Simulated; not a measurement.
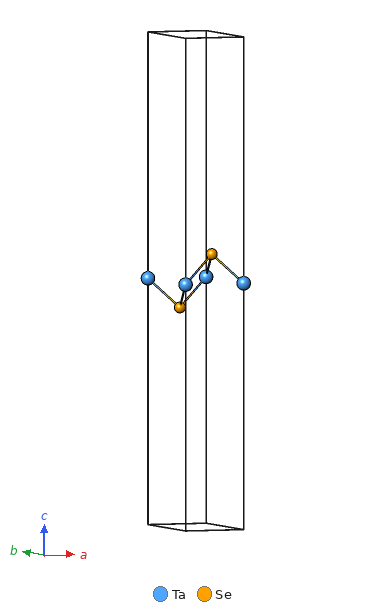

View from the side at a slight tilt, drawn as a ball-and-stick model. The parallelepiped is the simulation cell.

```yaml
crystal:
  lattice:
    - [3.50211, 0.00000, 0.00000]
    - [-1.75106, 3.03292, 0.00000]
    - [0.00000, 0.00000, 29.56219]
  atoms:
    - { symbol: Ta, position: [0.00000, 0.00000, 0.50000] }
    - { symbol: Se, position: [0.66667, 0.33333, 0.55586] }
    - { symbol: Se, position: [0.33333, 0.66667, 0.44414] }
```

Computational set-up: DFT PBE, scalar-relativistic, plane waves, PAW, a 420 eV plane-wave basis, an 18×18×1 grid in reciprocal space, Gaussian smearing of 0.1 eV, no spin polarisation.

Give the Bader charge of each element.

Ta +1.60 e; Se -0.80 e.

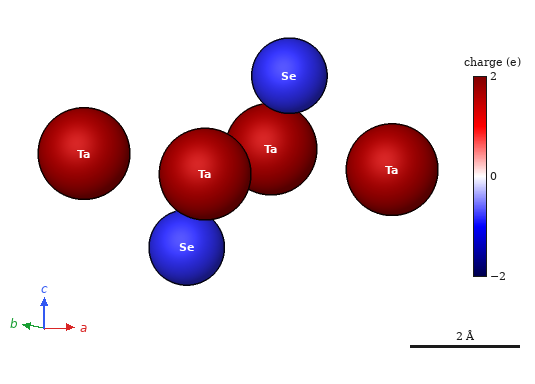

The atoms coloured by those charges.

The model was built from a structure type filled with these elements by a generator (whether the compound takes this form wasn't checked). Earlier steps of the study, as a rule a relaxation of our own, may have changed the cell and positions, so they can lie some per cent off the listed ones. It was the input of a calculation with the program.

Run time: a run of the PBE single point behind this (3 atoms in its input) needed 95 s (wall time) on one thread of Intel Xeon Platinum 8259CL (Skylake/Cascade Lake), with a peak memory of 0.76 GiB. The host was shared, so the time is rough. The program was a development build.
